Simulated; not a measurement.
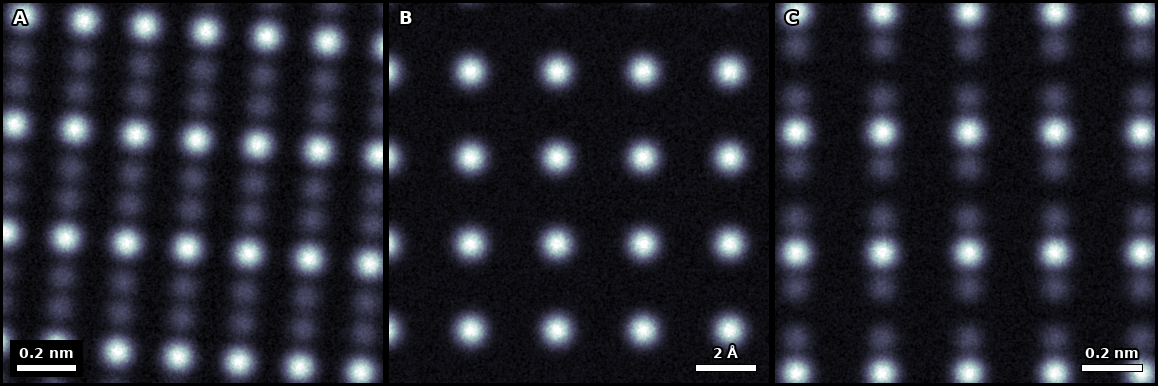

Three views of ThGe2 (I4/mmm, No. 139) along different zone axes. The image is simulated as a sum over atoms of Z^1.7, blurred by a 0.70 Å probe (no channelling). The display is stretched by a gamma of 0.65; percentages refer to the linear signal. Shot noise was added. Atomic positions: the end point of a relaxation at fixed volume with DFT PBEsol, scalar-relativistic, plane waves, PAW; the starting structure was generated, so it need not be a known form of this composition.

```
Th Ge
1.0
     4.17614    0.00000    0.00000
     0.00000    4.17614    0.00000
     0.00000    0.00000    8.24869
Th Ge
2 4
Direct
  0.00000 0.00000 0.00000
  0.50000 0.50000 0.50000
  0.00000 0.00000 0.35646
  0.50000 0.50000 0.14354
  0.50000 0.50000 0.85646
  0.00000 0.00000 0.64354
```

Match the panels to the zone axes [001], [101] and [110].

Answer. A is [101]: projected cell 2.09 × 3.73 Å, 90°, plane group p2mm. B is [001]: projected cell 2.95 × 2.95 Å, 90°, plane group p4mm. C is [110]: projected cell 2.95 × 4.12 Å, 90°, plane group p2mm.

Run time: the PBEsol fixed-volume relaxation behind this (3 atoms in its input) took 8.7 s (wall time) on 4 threads (processor not recorded). Launch command: `dft run input.yaml --threads 4 --pin off --max-ram 4096MiB --backend cpu --events-out ev --progress --plain --runs-dir out`. The program was a development build.
